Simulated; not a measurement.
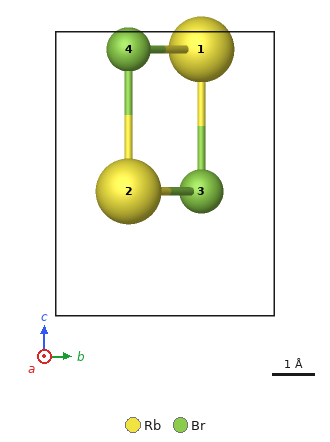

*The input geometry (ball-and-stick view of the cell of the calculation, along the a axis; atoms are numbered from 1 in the order of the input). An atom can appear more than once, as a periodic image.*

Near neighbours in the periodic cell (some may lie outside the picture): Rb has 5 Br at 3.41 to 3.50 Å; Br has 5 Rb at 3.41 to 3.50 Å.

# Run report: RbBr, band-structure calculation

System: RbBr (P6₃/mmc, 4 atoms in the cell).
Method: DFT, r2SCAN, plane waves, PAW, no spin polarisation.

The structure was built on a prototype by a generator. The geometry comes from this level: r2SCAN (a point of a series of strains). It belongs to a series of runs on one base structure; here: epitaxial_xy strain +3.0%. Figures and captions count atoms from 1; the log counts them from 0 in places.

Input:
```yaml
crystal:
  lattice:
    - [6.0668432256, 0.0, 0.0]
    - [-3.0334216128, 5.2540403542, 0.0]
    - [0.0, 0.0, 6.8272267297]
  atoms:
    - { symbol: Rb, position: [0.3333333333, 0.6666666667, -0.0625] }
    - { symbol: Rb, position: [0.6666666667, 0.3333333333, 0.4375] }
    - { symbol: Br, position: [0.3333333333, 0.6666666667, 0.4375] }
    - { symbol: Br, position: [0.6666666667, 0.3333333333, 0.9375] }
kpoints:
  mp_grid: { grid: [6, 6, 4] }
  band_path:
    path:
      - [0.0, 0.0, 0.0]
      - [0.5, 0.0, 0.0]
      - [0.3333333333, 0.3333333333, 0.0]
      - [0.0, 0.0, 0.5]
      - [0.5, 0.0, 0.5]
      - [0.3333333333, 0.3333333333, 0.5]
    npoints: 1
hamiltonian:
  xc: r2scan
scf:
  occupations: { method: fixed }
  n_extra_bands: 5
output:
  forces: true
  stress: true
  eigenvalues: true
```

Run as:
```bash
dft run input.yaml --threads 4 --pin off --max-ram 4608MiB --backend cpu --events-out ev --progress --plain --runs-dir out
```

The program's output:
```
scf.n_extra_bands = 5 over 16 filled bands (N_el = 32.0): the run solves 21 bands
Engine: dft, x86_64-unknown-linux-gnu
Pseudopotentials: kind: paw
Pseudopotential: Rb, paw, valence charge 9, recommended cutoff 500 eV (meta_gga), Rb.paw
Pseudopotential: Br, paw, valence charge 7, recommended cutoff 500 eV (meta_gga), Br.paw
Functional definition: r2SCAN
  parameter k0 = 0.174
  parameter k1 = 0.065
  parameter a1 = 4.9479
  exchange = r2scan_x(k0 = k0, k1 = k1, a1 = a1)
  correlation = r2scan_c
Crystal: 4 atoms, lattice volume = 217.621 Å³
Basis set: ecut = 500 eV, 5533 PW (Γ), exchange–correlation on 180×180×200 points (64 copies of the dense FFT grid, shifted against one another)
Bands: 21, of which v1, the nominal top of the filled ones, is band 16 counted from 1 (15 counted from 0)
Symmetry: 24 space group operations
Space group: P63/mmc (ITA 194), of the structure as read, at distance tolerance 6.0e-5 Å
k-points: 21 of 144
Non-local potential: Rb, projectors of the file, l = 0: 3, l = 1: 2, l = 2: 2
Non-local potential: Br, projectors of the file, l = 0: 2, l = 1: 2, l = 2: 2
PAW form: soft (Blöchl's): semilocal exchange-correlation on the pseudo side does not see the compensation charge
PAW frozen core: Rb, regenerated for the run's functional (the file was generated under x = pbe(κ = 0.804, μ = 0.2195149727645171), c = pbe(β = 0.06672455060314922))
PAW frozen core: Br, regenerated for the run's functional (the file was generated under x = pbe(κ = 0.804, μ = 0.2195149727645171), c = pbe(β = 0.06672455060314922))
PAW one-centre angular grid: Rb, 302 points (default); XC on 160 Gauss nodes
PAW one-centre angular grid: Br, 302 points (default); XC on 160 Gauss nodes
Initial density: superposition of atomic densities (neutral atoms: chi_scale 0, normalization atom), corrected by the library's trained network
Initial wavefunctions: pseudopotential atomic-orbital guess
Functional: x = r2scan, c = r2scan; τ floored in thin density (d = 2e-4 eV/Å³)
SCF iter   1: F=—  HF=-12149.345667 eV  |F-HF|=—  |Δ(HF+E_count)|=         —  Δρ=2.33e-3  dr2=8.46e-3  dr2_τ=5.39e-3  ethr=1.77e-3  ⟨swp⟩=6.0  Hψ=2031  notcnv=0  defer=38
preconditioner: auto → Resta (q_TF=auto, 1.982 Å⁻¹)  ε∞=2.0  [insulator: Δε(μ)=4.698 eV  Ē_g=13.150 eV  n_scr=22 (ndim 8)  ℏωp=13.3 eV  f_vac=0.268  ε∞_Penn≈2.0]
SCF iter   2: F=—  HF=-12149.380311 eV  |F-HF|=—  |Δ(HF+E_count)|=   3.46e-2  Δρ=1.31e-3  dr2=1.94e-3  dr2_τ=1.60e-4  ethr=2.64e-5  ⟨swp⟩=3.9  Hψ=1086  notcnv=0  defer=63
SCF iter   3: F=—  HF=-12149.381041 eV  |F-HF|=—  |Δ(HF+E_count)|=   7.30e-4  Δρ=1.79e-4  dr2=9.39e-5  dr2_τ=3.05e-5  ethr=6.07e-6  ⟨swp⟩=2.9  Hψ=742  notcnv=0  defer=63
SCF iter   4: F=—  HF=-12149.380988 eV  |F-HF|=—  |Δ(HF+E_count)|=   5.33e-5  Δρ=4.27e-5  dr2=5.80e-6  dr2_τ=9.17e-7  ethr=2.93e-7  ⟨swp⟩=2.4  Hψ=773  notcnv=0  defer=63
SCF iter   5: F=—  HF=-12149.381005 eV  |F-HF|=—  |Δ(HF+E_count)|=   1.69e-5  Δρ=1.23e-5  dr2=5.61e-7  dr2_τ=6.23e-8  ethr=1.81e-8  ⟨swp⟩=2.0  Hψ=729  notcnv=0  defer=63
SCF iter   6: F=-12149.381007 eV  HF=-12149.381007 eV  |F-HF|=9.42e-8  |Δ(HF+E_count)|=   2.63e-6  Δρ=3.11e-6  dr2=2.24e-8  dr2_τ=7.17e-9  ethr=3.13e-10  ⟨swp⟩=13.8  Hψ=3484  notcnv=0
SCF 1 converged in 6 iterations: F = -12149.381007 eV  dr2 = 2.24e-8
  greatest PAW one-centre occupation: 0.973 electrons in one spin orbital (limit 2), on the Rb atom at site 1 (counted from 0), in its partial waves of l = 0
```

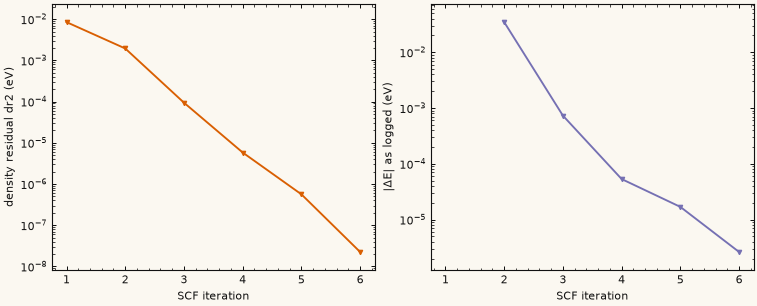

*Convergence of the self-consistent field: density residual dr2 and size of the energy change against the SCF iteration.*

The residual falls at every step.

```
NSCF: frozen V_eff on 6 k-points
SCF converged after 6 iterations
Free energy (F): -12149.381007 eV
Harris-Foulkes:  -12149.381007 eV  (|F-HF|=9.42e-8)
Internal energy: -12149.381007 eV  (E = F + TS)
E sigma→0 (E₀):  -12149.381007 eV
Fermi energy:    -0.897418 eV
--- Per-component energies (eV) ---
  E_band       = -293.846581
  E_kinetic    = 655.117264
  E_local      = -1990.615793  (includes V_loc(G=0)·N_el)
  E_nonlocal   = 483.607164
  E_hartree    = 579.638189
  E_xc         = -752.577024
  E_vxc        = -534.133501  (∫ρ·V_xc dr)
  E_paw        = -9809.786462  (= ΣΔE_a)
  E_vpaw       = -96.114073  (= ΣTr[D̂ρ^β])
  E_aug_tail   = -0.000001  (compensation charges beyond the density's cutoff)
  E_vtau       = 29.019956  (kinetic-family band-sum trace: ∫τ·v_τ [+ j·A + Jᵃ·Aᵃ] dr)
  E_ewald      = -1314.154102
  E_core_change = -0.610242  (= ΣΔE_core)
  E_smearing   = -0.000000  (= −TS)
  E_closure    = 0.000000  (closes the sum)
  Σ components = -12149.381007   (vs F -12149.381007, Δ=0.00e0)
--- Forces (eV/Å), atoms counted from 1 ---
  atom   1  Rb    -0.00000000    -0.00000000    -0.00000000
  atom   2  Rb     0.00000000     0.00000000     0.00000000
  atom   3  Br     0.00000000    -0.00000000    -0.00000000
  atom   4  Br     0.00000000     0.00000000     0.00000000
  max |Σ_I F_I| component: 0.00e0 eV/Å
--- Stress (GPa, compression-positive) ---
       -0.598479      -0.000000      -0.000000
        0.000000      -0.598479       0.000000
       -0.000000       0.000000       0.014675
  P = ⅓ Tr σ = -0.3941 GPa (-3.941 kbar)
--- Band table (eV; the first three rows and the last of 21) ---
  k-point 0: bands = ["-26.4404", "-26.4327", "-13.4071", "-13.3669", "-10.0468", "-10.0208", "-10.0208", "-9.9728", "-9.9728", "-9.9342", "-1.2513", "-1.2479", "-1.2479", "-1.1379", "-1.1379", "-0.8974", "3.6831", "6.6505", "6.7247", "6.7247", "7.5611"]
  k-point 1: bands = ["-26.4392", "-26.4338", "-13.4182", "-13.3905", "-10.0135", "-10.0135", "-9.9803", "-9.9795", "-9.9795", "-9.9008", "-1.3694", "-1.2417", "-1.2417", "-1.1646", "-1.1646", "-1.1434", "4.0302", "5.8348", "7.0896", "7.0896", "7.6844"]
  k-point 2: bands = ["-26.4364", "-26.4364", "-13.4214", "-13.4214", "-9.9963", "-9.9963", "-9.9963", "-9.9963", "-9.8903", "-9.8903", "-1.4267", "-1.4267", "-1.2133", "-1.2133", "-1.2133", "-1.2133", "4.8146", "4.8146", "7.9060", "7.9060", "7.9060"]
  k-point 20: bands = ["-26.4360", "-26.4360", "-13.4487", "-13.4487", "-10.0096", "-10.0096", "-9.9466", "-9.9466", "-9.8796", "-9.8796", "-1.5912", "-1.5912", "-1.1716", "-1.1716", "-1.1349", "-1.1349", "5.6162", "5.6162", "7.1398", "7.1398", "7.6022"]
```

File bands.tsv:
```
# k_distance	band_0	band_1	band_2	band_3	band_4	band_5	band_6	band_7	band_8	band_9	band_10	band_11	band_12	band_13	band_14	band_15	band_16	band_17	band_18	band_19	band_20
# fermi_ev = -0.897418
# lock_threshold_ev = 1e-6
# [0, 0, 0] at k_distance = 0.000000
# [0.5, 0, 0] at k_distance = 0.597938
# [0.3333333333, 0.3333333333, 0] at k_distance = 0.943158
# [0, 0, 0.5] at k_distance = 1.772888
# [0.5, 0, 0.5] at k_distance = 2.370826
# [0.3333333333, 0.3333333333, 0.5] at k_distance = 2.716046
# levels_relative_to = fermi_ev
# free_energy_ev = -12149.381007
# largest_residual_norms_ev = 7.588e-4 9.346e-4 2.779e-3 2.725e-3 1.704e-3 1.747e-3 1.822e-3 2.044e-3 1.637e-3 2.087e-3 1.458e-3 1.455e-3 1.676e-3 2.175e-3 2.650e-3 2.184e-3 1.100e-3 1.579e-3 2.254e-3 2.885e-3 2.771e-3
0.000000	-25.543017	-25.535287	-12.509672	-12.469532	-9.149352	-9.123390	-9.123390	-9.075388	-9.075388	-9.036745	-0.353889	-0.350480	-0.350480	-0.240433	-0.240433	0.000000	4.580567	7.547936	7.622074	7.622074	8.458520
0.597938	-25.540035	-25.537459	-12.520921	-12.508078	-9.137465	-9.110343	-9.074505	-9.072891	-9.067708	-9.036502	-0.484841	-0.338761	-0.337311	-0.248252	-0.135780	-0.125989	6.178800	6.708935	6.904502	7.077538	8.054946
0.943158	-25.538697	-25.538697	-12.517535	-12.517535	-9.148078	-9.091436	-9.091436	-9.077019	-9.040490	-9.040490	-0.400638	-0.400638	-0.386840	-0.193573	-0.193573	-0.107264	6.045142	6.418350	7.407824	7.407824	8.210758
1.772888	-25.539017	-25.539017	-12.523982	-12.523982	-9.098845	-9.098845	-9.098845	-9.098845	-8.992903	-8.992903	-0.529316	-0.529316	-0.315919	-0.315919	-0.315919	-0.315919	5.712014	5.712014	8.803431	8.803431	8.803431
2.370826	-25.538609	-25.538609	-12.548272	-12.548272	-9.105540	-9.105540	-9.058684	-9.058684	-8.984486	-8.984486	-0.689182	-0.689182	-0.256443	-0.256443	-0.255525	-0.255525	6.582274	6.582274	7.901030	7.901030	8.404566
2.716046	-25.538558	-25.538558	-12.551241	-12.551241	-9.112152	-9.112152	-9.049160	-9.049160	-8.982201	-8.982201	-0.693785	-0.693785	-0.274193	-0.274193	-0.237441	-0.237441	6.513644	6.513644	8.037197	8.037197	8.499592
```

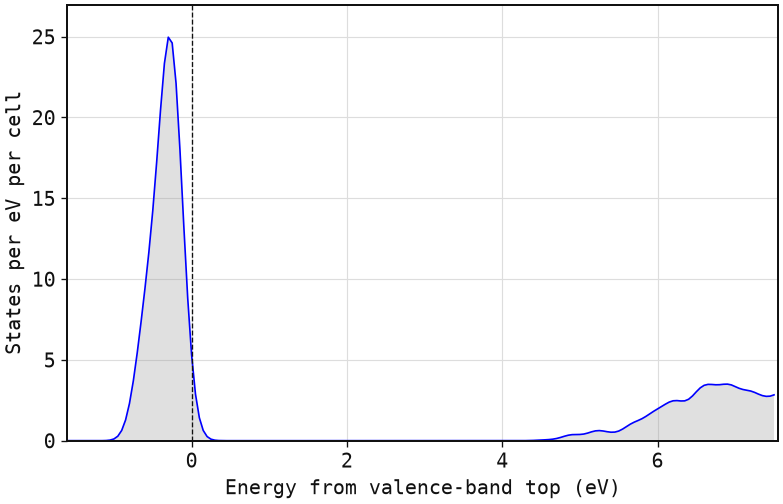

*Density of states (the curve is built from the levels of the k mesh with Gaussians 0.3 eV wide, which also blur the band edges), with energies from the valence-band top.*

There is a gap of 4.58 eV on the k-point mesh. Small ripples come from the finite k-point mesh.

Summary:

- outcome: converged
- space group (tolerance 0.01 Å): P6₃/mmc (194)
- electrons treated: 32
- free energy: −12149.3810 eV
- Fermi energy: −0.897 eV
- gap on the k-point mesh: 4.58 eV
- pressure: −0.39 GPa
- largest force (length of the vector): under 0.001 eV/Å
- hardware: 4 threads of AMD EPYC (Zen 3), 32 GiB of memory available, shared host
- wall time: 5 s (CPU time 18 s)
- peak memory: 1 GiB
